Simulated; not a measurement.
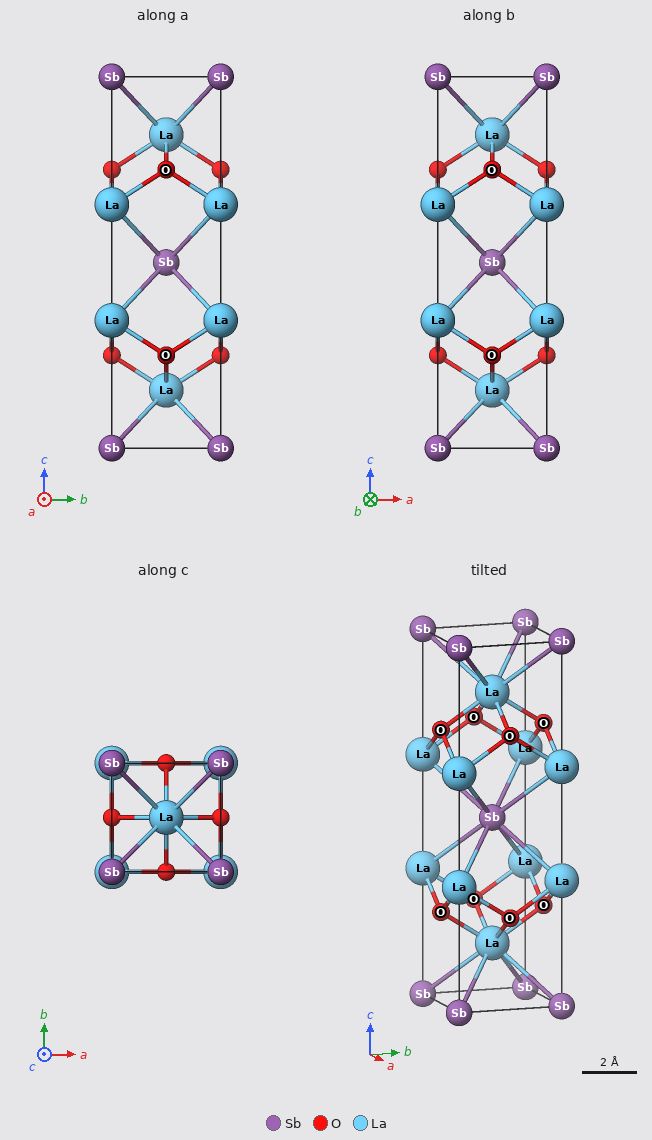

The image is a ball-and-stick drawing of a crystal, viewed along the a axis, along the b axis, along the c axis and slightly off an axis. Atoms at the boundary of the conventional unit cell (the box) are drawn once for each face, edge or corner they touch.

Lattice parameters: a = 4.0372 Å, b = 4.0372 Å, c = 13.7830 Å, α = 90.000°, β = 90.000°, γ = 90.000°.

> Convert the drawing into a CIF in P1 with every atom of the cell, with free fractional coordinates to two decimals.

```cif
data_structure
_symmetry_space_group_name_H-M 'P 1'
_symmetry_Int_Tables_number 1
_cell_length_a 4.0372
_cell_length_b 4.0372
_cell_length_c 13.7830
_cell_angle_alpha 90.000
_cell_angle_beta 90.000
_cell_angle_gamma 90.000
_cell_volume 224.65
loop_
_atom_site_label
_atom_site_type_symbol
_atom_site_fract_x
_atom_site_fract_y
_atom_site_fract_z
_atom_site_occupancy
Sb1 Sb 0.00 0.00 0.00 1
O1 O 0.00 0.50 0.75 1
O2 O 0.50 0.00 0.75 1
La1 La 0.50 0.50 0.84 1
La2 La 0.00 0.00 0.66 1
Sb2 Sb 0.50 0.50 0.50 1
O3 O 0.50 0.00 0.25 1
O4 O 0.00 0.50 0.25 1
La3 La 0.00 0.00 0.34 1
La4 La 0.50 0.50 0.16 1
```

The geometry is that of a generated cell, made by putting these elements into a known structure type (the compound may or may not exist in this form), without relaxation. A calculation with the program used it as input.

At this level of theory the cell isn't at rest (force components up to 1.4 eV/Å), so its distances can differ from those at equilibrium, the more so the softer the solid.

The run behind this (5 atoms in its input) took 33 s of wall time on one thread (processor not recorded). The program was a development build.
